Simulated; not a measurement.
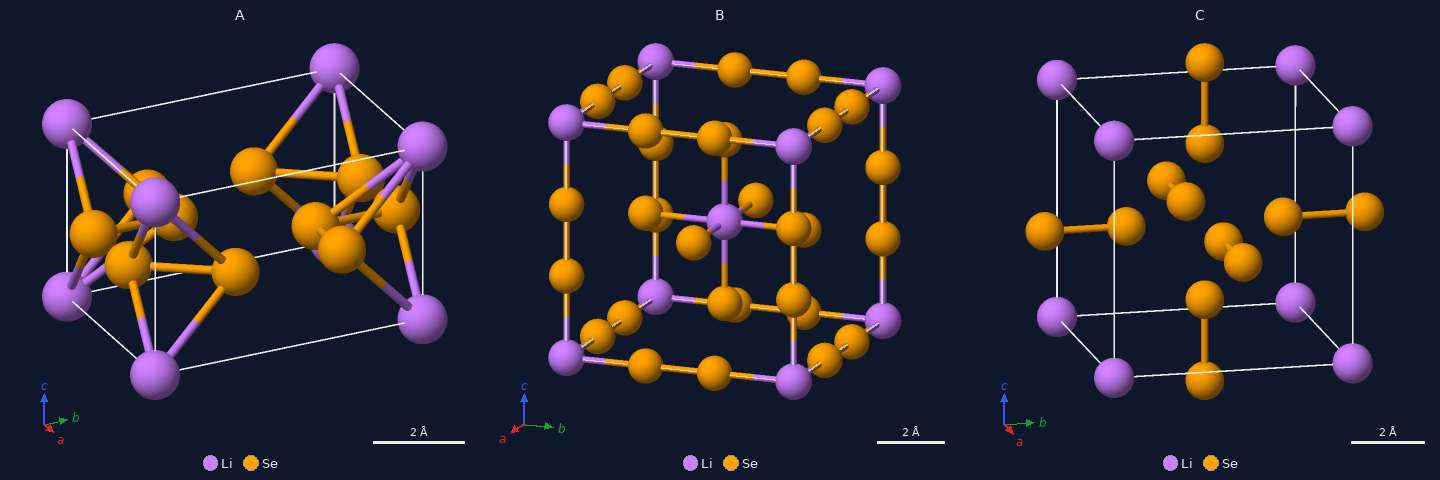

Three structures of LiSe₆, each relaxed to rest (conventional cells in solid outline, small ones repeated, each panel with its own scale). Method: DFT PBE, scalar-relativistic, plane waves, PAW, without spin polarisation.

### Give the type and space group of each panel.

A: 7 atoms a cell on a primitive hexagonal lattice, P6/mmm; B: 14 atoms a cell on a body-centred cubic lattice, Im-3m; C: 7 atoms a cell on a primitive cubic lattice, Pm-3m.

### Which of these is lowest in energy, and how far above it do the others lie?

A, then C (+180 meV/atom) and B (+193 meV/atom), energies at zero smearing.

### Collect the results in a table.

| panel | structure | E − E(lowest) (meV/atom) | volume (Å³/atom) | gap (eV) |
| --- | --- | --- | --- | --- |
| A | P6/mmm | 0 | 32.4 | metal |
| C | Pm-3m | 180 | 43.6 | metal |
| B | Im-3m | 193 | 28.3 | metal |

Some of these may be structure types tried for this composition rather than known phases, and the most stable form need not be among them. Gaps are taken on the k-mesh, the band path or extra points of each run.

Wall-clock times with 7 atoms in the input: PBE cell relaxation (2 runs), 67 s to 3.6 min each; PBE single point, 2.7 min. They ran on one thread of Arm Neoverse V1 or Intel Xeon Platinum 8259CL (Skylake/Cascade Lake). This isn't a like-for-like benchmark. The hosts were shared with other jobs. The program was a development build.
